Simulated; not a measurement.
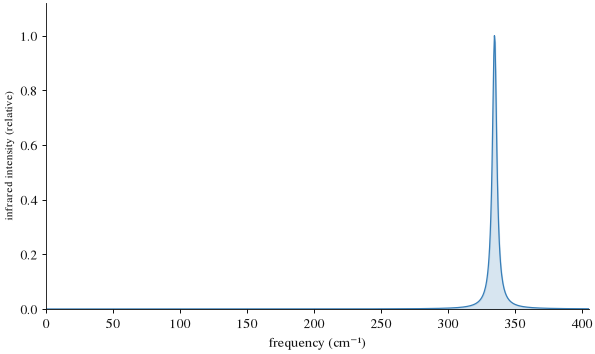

How it was computed, with an electronic-structure code: perturbation theory at the zone centre of a relaxed insulator, optical modes (intensities summed over a level), dielectric tensors and Born charges, a negative frequency is imaginary, spin-unpolarised plane waves. Level: PBEsol.

```
            setting   value
periodic directions       3
         potentials     PAW
        wave cutoff  420 eV
             k mesh   6×6×6
```

Structure:
```
CELL_PARAMETERS angstrom
0.00000 2.82711 2.82711
2.82711 0.00000 2.82711
2.82711 2.82711 0.00000
ATOMIC_POSITIONS crystal
S 0.00000 0.00000 0.00000
Li 0.25000 0.25000 0.25000
Li 0.75000 0.75000 0.75000
```

Caption: Infrared spectrum of the zone-centre phonons for Li₂S, space group Fm-3m (No. 225) (cell built by us, not taken from a database). Lines are broadened by Lorentzians of 4 cm⁻¹ full width; the spectrum is scaled to its strongest line. These are zero-field (TO) frequencies; inactive modes don't show.

The strongest infrared line is at 335.0 cm⁻¹, the only infrared-active level.

Timing: the PBEsol phonon run behind this took 3.4 s on 4 threads of Intel Xeon 6975P-C (Granite Rapids), with a peak memory of 0.44 GiB. Launch command: `dft run input.yaml --threads 4 --pin off --max-ram 7372MiB --backend cpu --events-out ev --progress --plain --runs-dir out`. The host was shared with other jobs. The program was a development build.
